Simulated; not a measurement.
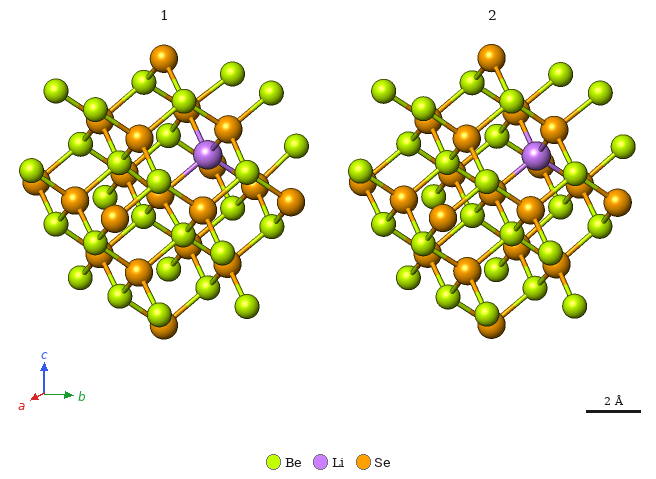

Two geometries of a defect cell of composition Be31LiSe32 (cell charge +1), drawn at one scale. One is the start of a relaxation, the other its converged end. Style: ball-and-stick. Shown: the atoms within 5.8 Å of the atom that moves most (axes of the cell of the calculation (origin shifted)), slightly off an axis.

The calculation used DFT, PBEsol, PAW, plane waves. (plane-wave cutoff 420 eV; k-point mesh 1 × 1 × 1; mesh shifted by (0.25, 0.25, 0.25); collinear spin; atoms relaxed in a fixed cell; force threshold 0.03 eV/Å; at most 80 steps)

**Which one is relaxed?**

Structure 1 is the relaxed one. After 4 geometry steps the energy has fallen by 0.756 eV per cell of the calculation. Largest force component: 1.2 eV/Å at the start, 0.0082 eV/Å at the end. The largest move is that of a Se atom, 0.20 Å roughly along [1 −1 −1]. By element the largest moves are Se 0.20 Å, Be 0.08 Å, Li 0.05 Å. The cell doesn't change. Some distances before and after: Li–Se 2.175 → 2.389 Å, Li–Se 2.224 → 2.390 Å, Li–Se 2.203 → 2.336 Å, Li–Se 2.269 → 2.392 Å. Among the angles between lasting bonds that change: Be–Se–Li 113.3° → 107.7°, Be–Se–Be 108.0° → 113.4°, Be–Se–Li 110.7° → 105.4°.

Limits of the set-up: the cell is charged, on a uniform background, and energies carry no finite-size correction.

The PBEsol relaxation behind this (64 atoms in its input) took 5.1 s (wall time) on one NVIDIA GB200 GPU, with 8 threads of Arm Neoverse V2. The command was `dft run in.yaml --threads 8 --pin off --max-ram 118750MiB --runs-dir r --events-out ev --progress --plain --backend cuda --devices 0, --max-vram 170GiB`. The host was shared, so the time is rough. The program was a development build.
